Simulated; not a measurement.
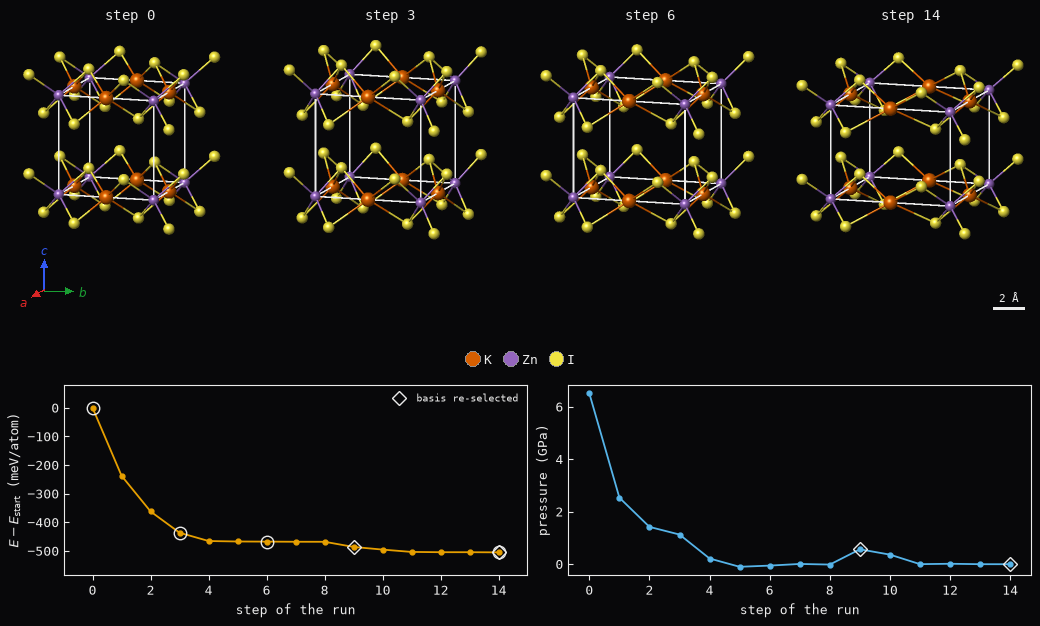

Frames of a relaxation of a crystal of K$_{2}$ZnI$_{4}$ (built on the Cu2WS4-111 type type), marked on the history of the run. The picture is a ball-and-stick view of the cell of the calculation, seen slightly off an axis.

Level of theory: DFT, PBEsol, plane waves, PAW. Set-up: plane-wave cutoff 420 eV; k-point mesh 4 × 4 × 4; occupations fermi dirac; smearing width 0.03 eV; no spin polarisation; cell and atoms relaxed; force threshold 0.01 eV/Å; at most 120 steps.

Q: Describe the path.

A: The largest moves relative to the cell, 0.66 Å, are those of I atoms. Zn and K stay in place. The volume changes by +49.8 %, with a = b 6.616 → 8.323 Å (+25.8 %), c 6.702 → 6.344 Å (−5.3 %). Some distances before and after: I–K 2.823 → 3.398 Å, I–Zn 2.729 → 2.617 Å. Among the angles between lasting bonds that change: I–K–I 104.3° → 77.8°, I–K–I 112.1° → 127.6°, I–K–I 112.1° → 127.0°. The space group stays P-42m (No. 111). After 12 accepted moves (14 points after the start) the energy has fallen by 505 meV per atom. Largest force component: 1.5 eV/Å at the start, under 0.0001 eV/Å at the end. Pressure: 6.51 GPa at the start and 0.00 GPa at the end. The SCF was repeated twice at an unchanged geometry on a basis and grid sized afresh for the cell, which shifted the energy by 18.0 meV per atom at most. From step 0 to 3: I atoms move most (0.56 Å), volume +27.6 %, energy −436 meV per atom. From step 3 to 6: I atoms move most (0.07 Å), volume +9.0 %, energy −31.0 meV per atom. From step 6 to 14: I atoms move most (0.06 Å), volume +7.7 %, energy −37.5 meV per atom.

Limits of the set-up: layers or molecules are held without a dispersion correction, so any spacing between them is unreliable.

Run time: the PBEsol relaxation behind this (7 atoms in its input) needed 2 min (wall time) on 4 threads of Arm Neoverse V1, with a peak memory of 1 GiB. The command was `dft run input.yaml --threads 4 --pin off --max-ram 4608MiB --backend cpu --events-out ev --progress --plain --runs-dir out`. The host was shared, so the time is rough. The program was a development build.
